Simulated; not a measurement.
Input file:

```
crystal:
  lattice:
    - [0.0, 3.068748192, 3.068748192]
    - [2.905797663, 0.0, 3.068748192]
    - [2.905797663, 3.068748192, 0.0]
  atoms:
    - { symbol: Lu, position: [0.0, 0.0, 0.0] }
    - { symbol: P, position: [0.25, 0.25, 0.25] }
kpoints:
  mp_grid: { grid: [8, 8, 8] }
  band_path:
    path:
      - [0.0, 0.0, 0.0]
      - [-0.5, -0.5, 0.0]
      - [-0.375, -0.375, 0.25]
      - [-0.375, 0.0, 0.375]
      - [0.0, 0.0, 0.5]
      - [-0.5, -0.25, 0.25]
    npoints: 1
hamiltonian:
  xc: pbe
scf:
  occupations: { method: fermi_dirac, width: 0.02 }
  n_extra_bands: 4
output:
  forces: true
  stress: true
  eigenvalues: true
  write_density: true
  write_potential: true
  elf: true
  volumetric_format: npy
```

Launched as:

```sh
dft run input.yaml --threads 4 --pin off --max-ram 3686MiB --backend cpu --events-out ev --progress --plain --runs-dir out
```

Below, planes, directions and counts refer to the conventional cell (a = 4.34 Å, b = 4.34 Å, c = 5.81 Å, α = 90.00°, β = 90.00°, γ = 90.00°).

Space group I-4m2; started from the zincblende prototype, which need not be the ambient phase; changed on purpose from its base cell (uniaxial x strain -5.3%); computed pressure about 4 GPa in this cell.

Method: DFT, PBE, plane waves, PAW.

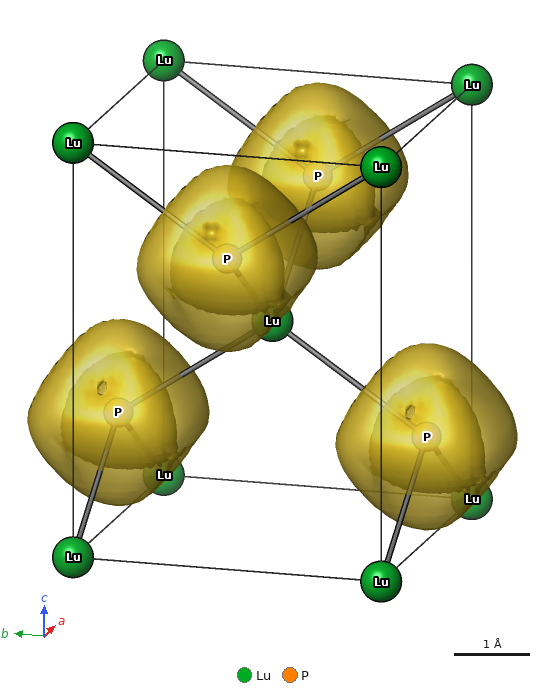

LuP. Isosurface of the electron localisation function at 0.8 (yellow), seen at an oblique angle. Only the valence region is drawn (cores and ρ < 0.01 e/Å³ removed). Sticks mark near contacts.

### Where are the electrons localised?

The ELF exceeds this value in two regions wrapped around P (the valence shell of each), counted in one cell of 4 atoms. Any copies at cell faces, edges or corners count once.

Values along the shortest contacts:
Lu–P (2.61 Å): the ELF peaks at about 0.85 in the valence shell of P, 0.9 Å from its nucleus, and is about 0.40 at the midpoint.

### Does the calculation make it a metal, or give it a gap?

It is gapped, with a Kohn–Sham gap of 1.4 eV on the k-point mesh (the band edges may lie off the mesh, which would make the gap smaller).

Run time: the PBE single point behind this (2 atoms in its input) took 3.2 s of wall time on 4 threads (processor not recorded). The program was a development build.
